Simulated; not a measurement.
# Self-trapping of an added hole in HfO2 (P2_1/c)

Aim: find out whether an added hole stays on one O atom in HfO2 (P2_1/c) by distorting the lattice there, how its energy compares with the band edge, and how the answer depends on the level of theory. The model is a cell of 96 host atoms.

Calculated with an electronic-structure code; plane-wave PAW DFT, PBE0 form with 0.202 exact exchange; relaxation of all atoms of a supercell at fixed charge in a uniform background; PAW set soft_1.

In doubt: the hybrid run may have settled on a false gap or state, so the values of those runs are not to be relied on.

## 1. Starting point

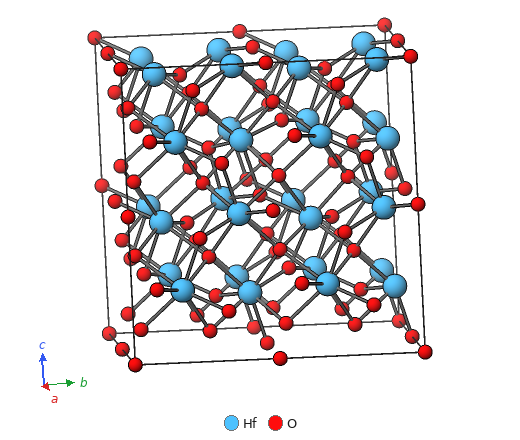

The cell as given, slightly off an axis (hafnium blue, oxygen red). Bonds to atoms that aren't drawn are left out. Some periodic images of atoms are drawn too.

The cell holds 96 atoms: 32 Hf and 64 O. Its edges and angles: a = 10.192 Å, b = 10.355 Å, c = 10.542 Å, α = 90.0°, β = 99.6°, γ = 90.0°. It derives from HfO2 (space group P2_1/c). Nearest the centre at fractional (0.536, 0.581, 0.420): O84 at 0.00 Å, Hf73 at 2.24 Å, Hf2 at 2.25 Å, Hf88 at 2.33 Å, O91 at 2.53 Å, O22 at 2.57 Å, O81 at 2.79 Å, O93 at 2.79 Å. The cell carries charge +1.

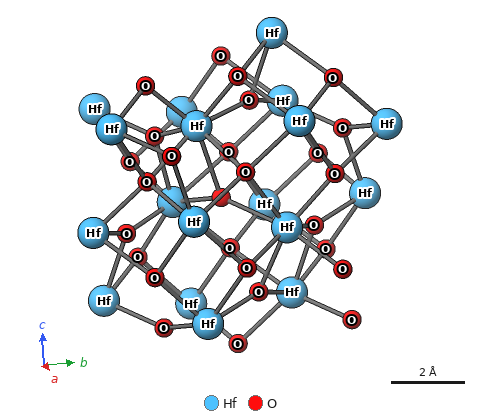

The atoms within 5 Å of the centre.

Screening for the image-charge correction: ε∞ = principal values (4.69, 5.07, 5.10), ε0 = principal values (14.94, 18.84, 20.97), computed on the host (DFPT, PBEsol).

The cell's shortest repeat is 10.2 Å.

The centre named in tables marks the trial (one O atom), and distances without another origin count from it. The distances above are those of the displaced start.

## 2. Relaxation with the hole, PBE0 (α = 0.202)

A share of exact exchange removes much of the self-interaction that would spread the carrier over the cell. Its share α is set to 1/ε∞ of the host. A carrier doesn't trap itself from the perfect lattice, where equivalent sites compete, so the atoms around the trial site start displaced and the spin starts there. The total moment is locked to that of one carrier.

qp1_M1_trap.hrelax/input.yaml reads:

```yaml
crystal:
  lattice:
    - [10.19212428, 0.0, -0.00329675]
    - [0.0, 10.35506107, 0.0]
    - [-1.7563543, 0.0, 10.39467422]
  atoms:
    - { symbol: Hf, position: [0.138577, 0.228511, 0.354094] }
    - { symbol: Hf, position: [0.344572, 0.468275, 0.393207] }
    - { symbol: Hf, position: [0.361423, 0.271489, 0.145906] }
[... 1 atom line left out ...]
    - { symbol: O, position: [0.223566, 0.370898, 0.490011] }
[... 2 atom lines left out ...]
    - { symbol: O, position: [0.223566, 0.379102, 0.240011] }
[... 1 atom line left out ...]
    - { symbol: O, position: [0.464352, 0.418733, 0.079609] }
    - { symbol: O, position: [0.464352, 0.331267, 0.329609] }
[... 3 atom lines left out ...]
    - { symbol: Hf, position: [0.361423, 0.271489, 0.645906] }
[... 6 atom lines left out ...]
    - { symbol: O, position: [0.464352, 0.418733, 0.579609] }
[... 2 atom lines left out ...]
    - { symbol: Hf, position: [0.138577, 0.728511, 0.354094] }
    - { symbol: Hf, position: [0.361423, 0.978511, 0.395906] }
    - { symbol: Hf, position: [0.361423, 0.771489, 0.145906] }
    - { symbol: Hf, position: [0.138577, 0.521489, 0.104094] }
    - { symbol: O, position: [0.223566, 0.870898, 0.490011] }
    - { symbol: O, position: [0.276434, 0.620898, 0.259989] }
    - { symbol: O, position: [0.276434, 0.629102, 0.009989] }
    - { symbol: O, position: [0.223566, 0.879102, 0.240011] }
[... 1 atom line left out ...]
    - { symbol: O, position: [0.464352, 0.918733, 0.079609] }
    - { symbol: O, position: [0.464352, 0.831267, 0.329609] }
[... 3 atom lines left out ...]
    - { symbol: Hf, position: [0.361423, 0.771489, 0.645906] }
    - { symbol: Hf, position: [0.138577, 0.521489, 0.604094] }
[... 1 atom line left out ...]
    - { symbol: O, position: [0.276434, 0.620898, 0.759989] }
    - { symbol: O, position: [0.276434, 0.629102, 0.509989] }
[... 2 atom lines left out ...]
    - { symbol: O, position: [0.464352, 0.918733, 0.579609] }
[... 2 atom lines left out ...]
    - { symbol: Hf, position: [0.638577, 0.228511, 0.354094] }
    - { symbol: Hf, position: [0.861423, 0.478511, 0.395906] }
[... 2 atom lines left out ...]
    - { symbol: O, position: [0.723566, 0.370898, 0.490011] }
[... 2 atom lines left out ...]
    - { symbol: O, position: [0.723566, 0.379102, 0.240011] }
[... 6 atom lines left out ...]
    - { symbol: Hf, position: [0.861423, 0.271489, 0.645906] }
    - { symbol: Hf, position: [0.638577, 0.021489, 0.604094] }
[... 3 atom lines left out ...]
    - { symbol: O, position: [0.723566, 0.379102, 0.740011] }
[... 1 atom line left out ...]
    - { symbol: O, position: [0.964352, 0.418733, 0.579609] }
[... 2 atom lines left out ...]
    - { symbol: Hf, position: [0.648782, 0.742707, 0.347266] }
[... 2 atom lines left out ...]
    - { symbol: Hf, position: [0.638577, 0.521489, 0.104094] }
    - { symbol: O, position: [0.723566, 0.870898, 0.490011] }
    - { symbol: O, position: [0.776434, 0.620898, 0.259989] }
[... 1 atom line left out ...]
    - { symbol: O, position: [0.723566, 0.879102, 0.240011] }
    - { symbol: O, position: [0.535648, 0.668733, 0.170391] }
[... 2 atom lines left out ...]
    - { symbol: O, position: [0.535648, 0.581267, 0.420391], spin: 1.0 }
    - { symbol: Hf, position: [0.638577, 0.728511, 0.854094] }
[... 1 atom line left out ...]
    - { symbol: Hf, position: [0.861423, 0.771489, 0.645906] }
    - { symbol: Hf, position: [0.64838, 0.515502, 0.621125] }
[... 1 atom line left out ...]
    - { symbol: O, position: [0.776434, 0.620898, 0.759989] }
    - { symbol: O, position: [0.776434, 0.629102, 0.509989] }
    - { symbol: O, position: [0.723566, 0.879102, 0.740011] }
    - { symbol: O, position: [0.535648, 0.668733, 0.670391] }
[... 2 atom lines left out ...]
    - { symbol: O, position: [0.535648, 0.581267, 0.920391] }
  host:
    repeats: [2, 2, 2]
    atoms:
      - { symbol: Hf, position: [0.277155, 0.457022, 0.708187] }
      - { symbol: Hf, position: [0.722845, 0.957022, 0.791813] }
      # ... 10 more atoms of the perfect host
total_charge: 1
basis:
  ecutwfc: 420
  xc_grid: 2
hamiltonian:
  xc: { preset: pbe0, exx: 0.202 }
  pseudopotentials: { kind: paw, paw: { folder: soft_1 } }
kpoints:
  mp_grid: { grid: [1, 1, 1] }
magnetization:
  spin_polarized: true
  initial_magnetization: 1
  spin_locking: { lock_magnetization: hard }
scf:
  occupations: { method: fixed }
  max_iter: 60
output:
  forces: true
  charged_corrections:
    epsilon: [[5.04, 0.0, 0.14], [0.0, 5.07, 0.0], [0.14, 0.0, 4.75]]
    static_epsilon: [[20.65, 0.0, 1.35], [0.0, 18.84, 0.0], [1.35, 0.0, 15.26]]
    defect_position: [0.535647, 0.581267, 0.420391]
relax:
  f_tol: 0.03
  max_steps: 45
  random_displacement: { amplitude: 0.02, seed: 7958 }
checkpoint:
  write: "../qp1_M1_trap.hrelax.run"
  compress: false
  write_wavefunctions: true
  write_every: 100000
```

Launch:

```bash
dft run input.yaml --threads 10 --pin off --max-ram 65945MiB --backend cuda --events-out ev --progress --plain --runs-dir out
```

Numbers of over 12 decimals in the logs are rounded to 6 here.

What it wrote:

```text
[... repeated set-up lines and file paths are left out, and long positions are rounded to six places ...]
Engine: dft, x86_64-unknown-linux-gnu
Pseudopotentials: kind: paw
Pseudopotential: Hf, paw, valence charge 26, recommended cutoff 420 eV (normal), soft_1/Hf.paw
Pseudopotential: O, paw, valence charge 6, recommended cutoff 420 eV (normal), soft_1/O.paw
Functional definition: unnamed
  parameter a_1 = 0.202
  exchange = (1 - a_1)*pbe_x + a_1*exact_x
  correlation = pbe_c
davidson cushion auto → on  (no smearing: the cushion is to keep the highest requested band from converging to the state above it; pin scf.eigensolver.cushion to override)
device memory: the entry about to start is reckoned to put 7.6 GiB on a device that reports 78.6 GiB free
GPU FFT provider: cuFFT
GPU libraries: cuBLAS 13.8.2, cuFFT 12.4.0, cuSOLVER 12.3.4
Crystal: 96 atoms, lattice volume = 1096.995 Å³
Basis set: ecut = 420 eV, 21487 PW (Γ), exchange–correlation on 144×144×144 points (8 copies of the dense FFT grid, shifted against one another)
Bands: 730, of which v1, the nominal top of the filled ones, is band 608 counted from 1 (607 counted from 0)
Symmetry: 1 space group operations
k-points: 1
Non-local potential: Hf, projectors of the file, l = 0: 3, l = 1: 2, l = 2: 2, l = 3: 3
Non-local potential: O, projectors of the file, l = 0: 2, l = 1: 2, l = 2: 1
PAW form: soft (Blöchl's): semilocal exchange-correlation on the pseudo side does not see the compensation charge
PAW frozen core: Hf, regenerated for the run's functional, and the local potential with it (the file was generated under x = pbe(κ = 0.804, μ = 0.219515), c = pbe(β = 0.066725))
PAW frozen core: O, regenerated for the run's functional, and the local potential with it (the file was generated under x = pbe(κ = 0.804, μ = 0.219515), c = pbe(β = 0.066725))
PAW one-centre angular grid: Hf, 590 points (default); XC on 64 Gauss nodes
PAW one-centre angular grid: O, 110 points (default); XC on 64 Gauss nodes
Initial density: superposition of atomic densities (chi_scale 0.1, normalization cell, long waves kept (reshape's long-wave potential 0.11 eV rms))
Starting moments: Σ|m| = 1 μB on 1 of 96 sites
Initial wavefunctions: pseudopotential atomic-orbital guess
GPU buffer pool allocated for 373248 grid points (all kernels)
GPU transforms: local potential and band sums: pruned to the plane-wave sphere, on 72×72×72
Functional: x = pbe(κ = 0.804, μ = 0.219515), c = pbe(β = 0.066725), warm-up for x = 0.798 pbe(κ = 0.804, μ = 0.219515) + 0.202 exact, c = pbe(β = 0.066725)
iter 1 solved again at ethr=6.70e-3 eV; its pass at ethr=1.00e-1 eV (dr2=8.14e1 eV) is discarded
SCF iter   1: F=—  HF=-539636.972730 eV  |F-HF|=—  |Δ(HF+E_count)|=         —  Δρ=4.70e-2 (↑4.63e-2 ↓4.70e-2)  dr2=8.37e1  dr2_m=2.45e-1  M=1.000 μB ∫|m|=1.144 μB  β_m=0.30  ethr=6.70e-3  ⟨swp⟩=6.0  Hψ=9323  notcnv=0  reapply=2
preconditioner: auto → none  [insulator: Δε(μ)=0.710 eV  Ē_g=19.289 eV  n_scr=410 (ndim 8)  ℏωp=38.0 eV  f_vac=0.008]
SCF iter   2: F=—  HF=-539615.746983 eV  |F-HF|=—  |Δ(HF+E_count)|=    2.12e1  Δρ=3.19e-2 (↑2.56e-2 ↓3.19e-2)  dr2=3.01e1  dr2_m=6.90e-1  M=1.000 μB ∫|m|=1.272 μB  β_m=0.37  ethr=6.70e-3  ⟨swp⟩=4.0  Hψ=3464  notcnv=0
SCF iter   3: F=—  HF=-539614.033564 eV  |F-HF|=—  |Δ(HF+E_count)|=    1.71e0  Δρ=2.18e-2 (↑1.89e-2 ↓2.18e-2)  dr2=2.13e1  dr2_m=1.66e-1  M=1.000 μB ∫|m|=1.181 μB  β_m=0.36  ethr=2.48e-3  ⟨swp⟩=4.0  Hψ=3477  notcnv=0
iter 4 solved again at ethr=1.23e-4 eV; its pass at ethr=1.75e-3 eV (dr2=1.49e0 eV) is discarded
SCF iter   4: F=—  HF=-539610.886837 eV  |F-HF|=—  |Δ(HF+E_count)|=    3.15e0  Δρ=9.49e-3 (↑7.70e-3 ↓9.49e-3)  dr2=1.47e0  dr2_m=8.34e-2  M=1.000 μB ∫|m|=1.177 μB  β_m=0.37  ethr=1.23e-4  ⟨swp⟩=3.0  Hψ=6637  notcnv=0
SCF iter   5: F=—  HF=-539611.294835 eV  |F-HF|=—  |Δ(HF+E_count)|=   4.08e-1  Δρ=8.71e-3 (↑4.36e-3 ↓8.71e-3)  dr2=1.54e0  dr2_m=1.34e-1  M=1.000 μB ∫|m|=1.165 μB  β_m=0.37  ethr=1.21e-4  ⟨swp⟩=3.0  Hψ=3472  notcnv=0
SCF iter   6: F=—  HF=-539611.269922 eV  |F-HF|=—  |Δ(HF+E_count)|=   2.49e-2  Δρ=3.35e-3 (↑2.35e-3 ↓3.35e-3)  dr2=2.07e-1  dr2_m=1.82e-2  M=1.000 μB ∫|m|=1.170 μB  β_m=0.42  ethr=1.21e-4  ⟨swp⟩=3.0  Hψ=3254  notcnv=0
SCF iter   7: F=—  HF=-539611.339490 eV  |F-HF|=—  |Δ(HF+E_count)|=   6.96e-2  Δρ=2.38e-3 (↑1.56e-3 ↓2.38e-3)  dr2=9.66e-2  dr2_m=1.07e-2  M=1.000 μB ∫|m|=1.169 μB  β_m=0.42  ethr=1.70e-5  ⟨swp⟩=3.0  Hψ=3559  notcnv=0
SCF iter   8: F=—  HF=-539611.354807 eV  |F-HF|=—  |Δ(HF+E_count)|=   1.53e-2  Δρ=9.70e-4 (↑5.83e-4 ↓9.70e-4)  dr2=2.42e-2  dr2_m=1.34e-3  M=1.000 μB ∫|m|=1.176 μB  β_m=0.35  ethr=7.95e-6  ⟨swp⟩=3.0  Hψ=3551  notcnv=0
SCF iter   9: F=—  HF=-539611.352876 eV  |F-HF|=—  |Δ(HF+E_count)|=   1.93e-3  Δρ=4.19e-4 (↑2.31e-4 ↓4.19e-4)  dr2=3.69e-3  dr2_m=3.60e-4  M=1.000 μB ∫|m|=1.176 μB  β_m=0.42  ethr=1.99e-6  ⟨swp⟩=2.5  Hψ=3214  notcnv=0
SCF iter  10: F=—  HF=-539611.354925 eV  |F-HF|=—  |Δ(HF+E_count)|=   2.05e-3  Δρ=1.49e-4 (↑1.23e-4 ↓1.49e-4)  dr2=5.48e-4  dr2_m=7.68e-5  M=1.000 μB ∫|m|=1.177 μB  β_m=0.39  ethr=3.03e-7  ⟨swp⟩=3.0  Hψ=3470  notcnv=0
SCF iter  11: F=—  HF=-539611.354891 eV  |F-HF|=—  |Δ(HF+E_count)|=   3.39e-5  Δρ=8.36e-5 (↑6.46e-5 ↓8.36e-5)  dr2=1.08e-4  dr2_m=3.74e-5  M=1.000 μB ∫|m|=1.177 μB  β_m=0.40  ethr=4.51e-8  ⟨swp⟩=3.0  Hψ=3584  notcnv=0
[...]
relax step  10: F+E_penalty+E_count = -539560.37404310 eV  Δ(F+E_penalty+E_count) = +2.375e-2 eV  max|allowed force component| = 5.306e-1 eV/Å  Δτ_max = 0.0366 Å  (18 SCF iters, dr2 threshold 1.90e-5 eV, rejected (line search))
relax step  11: F+E_penalty+E_count = -539560.40362604 eV  Δ(F+E_penalty+E_count) = -5.836e-3 eV  max|allowed force component| = 1.159e-1 eV/Å  Δτ_max = 0.0096 Å  (19 SCF iters, accepted)
relax step  12: F+E_penalty+E_count = -539560.40591700 eV  Δ(F+E_penalty+E_count) = -2.291e-3 eV  max|allowed force component| = 3.529e-2 eV/Å  Δτ_max = 0.0074 Å  (17 SCF iters, dr2 threshold 9.49e-6 eV, accepted)
relax step  13: F+E_penalty+E_count = -539560.40591700 eV  Δ(F+E_penalty+E_count) = -3.027e-9 eV  max|allowed force component| = 3.549e-2 eV/Å  Δτ_max = 0.0000 Å  (5 SCF iters, accepted)
relax step  14: F+E_penalty+E_count = -539560.40635624 eV  Δ(F+E_penalty+E_count) = -4.392e-4 eV  max|allowed force component| = 2.554e-2 eV/Å  Δτ_max = 0.0050 Å  (15 SCF iters, accepted)
relax step  15: F+E_penalty+E_count = -539560.40661885 eV  Δ(F+E_penalty+E_count) = -2.626e-4 eV  max|allowed force component| = 6.650e-3 eV/Å  Δτ_max = 0.0015 Å  (15 SCF iters, accepted)
[...]
relax step  16: F+E_penalty+E_count = -539560.40666597 eV  Δ(F+E_penalty+E_count) = -4.712e-5 eV  max|allowed force component| = 4.633e-3 eV/Å  Δτ_max = 0.0013 Å  (12 SCF iters, accepted)
hybrid SCF converged: 3 outer / 12 inner (+0 warm-up), last move |dexx| = 3.28e-10 eV, tail = 2.40e-9 eV
Magnetization: 1.0000 μB (608.0000 up, 607.0000 down)
Absolute magnetization: 1.4180 μB (∫|ρ↑−ρ↓|, with the PAW one-centre terms)
Spin contamination: 0.0060 ħ² per cell (⟨S²⟩ above its minimum at these occupations)
Per-site moments (μB) at R_I (Å): [(-8.160352661542947e-5, 0.840719), (-0.00299913, 0.845798), (-0.00299947, 0.845779), [... 93 left out ...]
Free energy (F): -539560.406666 eV
Harris-Foulkes:  -539560.406666 eV  (|F-HF|=1.16e-10)
Internal energy: -539560.406666 eV  (E = F + TS)
E sigma→0 (E₀):  -539560.406666 eV
Fermi energy:    11.925174 (↑ 11.925174, ↓ 11.918345) eV
--- Per-component energies (eV) ---
  E_band       = -4084.133784
  E_kinetic    = 23747.951825
  E_local      = -235433.657888  (includes V_loc(G=0)·N_el)
  E_nonlocal   = 4996.159492
  E_hartree    = 111938.221661
  E_xc         = -10651.304995
  E_vxc        = -11387.651592  (∫ρ·V_xc dr)
  E_exx        = -4403.172222  (= α·E_x^exact, valence–valence)
  E_paw        = -254499.016337  (= ΣΔE_a)
  E_vpaw       = -1077.085876  (= ΣTr[D̂ρ^β])
  E_aug_tail   = 0.051488  (compensation charges beyond the density's cutoff)
  E_ewald      = -175283.372917
  E_core_change = 27.733228  (= ΣΔE_core)
  E_smearing   = -0.000000  (= −TS)
  E_closure    = -0.000000  (closes the sum)
  E_deformation_potential = 22.405255  (in the stress; not in F)
  Σ components = -539560.406666   (vs F -539560.406666, Δ=-1.16e-10)
--- Forces (eV/Å), atoms counted from 1 ---
  atom   1  Hf     0.00162349     0.00305421     0.00014489
  atom   2  Hf     0.00169346     0.00025666     0.00012001
  [... 8 atoms left out ...]
  atom  11  O      0.00037689    -0.00009252     0.00025399
  [... 10 atoms left out ...]
  atom  22  O      0.00082959     0.00130929    -0.00087010
  [... 12 atoms left out ...]
  atom  35  O     -0.00007750     0.00071596    -0.00091711
  [... 37 atoms left out ...]
  atom  73  Hf    -0.00107849    -0.00463321     0.00092296
  [... 7 atoms left out ...]
  atom  81  O      0.00068250    -0.00006886     0.00022955
  [... 2 atoms left out ...]
  atom  84  O      0.00042560     0.00124996     0.00053381
  [... 3 atoms left out ...]
  atom  88  Hf    -0.00069437     0.00027435    -0.00094395
  [... 2 atoms left out ...]
  atom  91  O     -0.00030096     0.00071211    -0.00038289
  [... 1 atom left out ...]
  atom  93  O      0.00129373    -0.00100029     0.00097162
  [... 3 atoms left out ...]
  max |Σ_I F_I| component: 9.15e-5 eV/Å
--- Charged-cell corrections in eV (Makov–Payne, q = +1.000 e, ε = [[20.650, 0.000, 1.350], [0.000, 18.840, 0.000], [1.350, 0.000, 15.260]]) ---
  F (periodic)     = -539560.406666  (uncorrected; the corrections below are reported, never added to it)
  E_corr1          = +0.108893  (monopole, q²α_M/2ε̄L, of the cell on which ε is isotropic)
  F Makov-Payne    = -539560.297773  (F + E_corr1; no measured alignment; for a localised charge, not one spread in a band: unchecked)
  no potential alignment in this run, which stands beside a crystal: run the host's input off dft write-host-input, and read the two finished runs by dft place-levels (neither reads a slab, a wire or a sheet, whose cell leaves a vacuum)
--- Band table (eV) ---
  k-point 0 ↑: bands = ["-50.5148", "-50.5088", "-50.5088", "-50.5067", [... 655 left out ...] "20.2422", "20.3151", "20.3152", "20.3363"]
  k-point 0 ↓: bands = ["-50.5188", "-50.5130", "-50.5129", "-50.5109", [... 655 left out ...] "20.2407", "20.3284", "20.3285", "20.3363"]
  guard bands above this table: 67 of the run's 730 bands. The solve was not asked for them (output.publish_guard_bands: true or output.eigenvalues: true publishes all)
--- Relaxed structure (16 steps of the walk, 12 accepted, 0 SCFs on fresh bases) ---
  F+E_penalty+E_count = -539560.40666597 eV   max|allowed force component| = 4.633e-3 eV/Å
  atoms:
    - { symbol: Hf, position: [0.137710, 0.229391, 0.354139] }
    - { symbol: Hf, position: [0.360313, 0.479917, 0.396127] }
    [... 8 atoms left out ...]
    - { symbol: O, position: [0.465986, 0.334360, 0.328087] }
    [... 10 atoms left out ...]
    - { symbol: O, position: [0.465992, 0.415990, 0.578095] }
    [... 12 atoms left out ...]
    - { symbol: O, position: [0.465979, 0.834333, 0.328115] }
    [... 37 atoms left out ...]
    - { symbol: Hf, position: [0.639702, 0.729935, 0.353471] }
    [... 7 atoms left out ...]
    - { symbol: O, position: [0.534035, 0.666011, 0.171500] }
    [... 2 atoms left out ...]
    - { symbol: O, position: [0.534044, 0.584335, 0.421491] }
    [... 3 atoms left out ...]
    - { symbol: Hf, position: [0.639703, 0.520440, 0.603467] }
    [... 2 atoms left out ...]
    - { symbol: O, position: [0.775953, 0.629423, 0.508992] }
    [... 1 atom left out ...]
    - { symbol: O, position: [0.534032, 0.666019, 0.671484] }
    [... 3 atoms left out ...]
```

Run time: 3.3 min. Hardware: 1 × NVIDIA H100 80GB HBM3 with 10 threads of AMD EPYC 7R13 (Zen 3), shared host; peak memory 3.1 GiB; 10 min of CPU time.

[end of part 1 of 2]

[Logs are printed without paths, hosts, clocks, repeated set-up lines and the standing remarks that a program may print on its own settings, such as how far it seeks lower states.]

[Hosts, paths, dates, database ids (printed as entryN), source tags and the programs' standing remarks are cut or masked in the printed files.]

[For some hosts the program warned that the k-mesh of the response run may be too coarse for force constants and the static dielectric constant; such warnings are not shown here.]
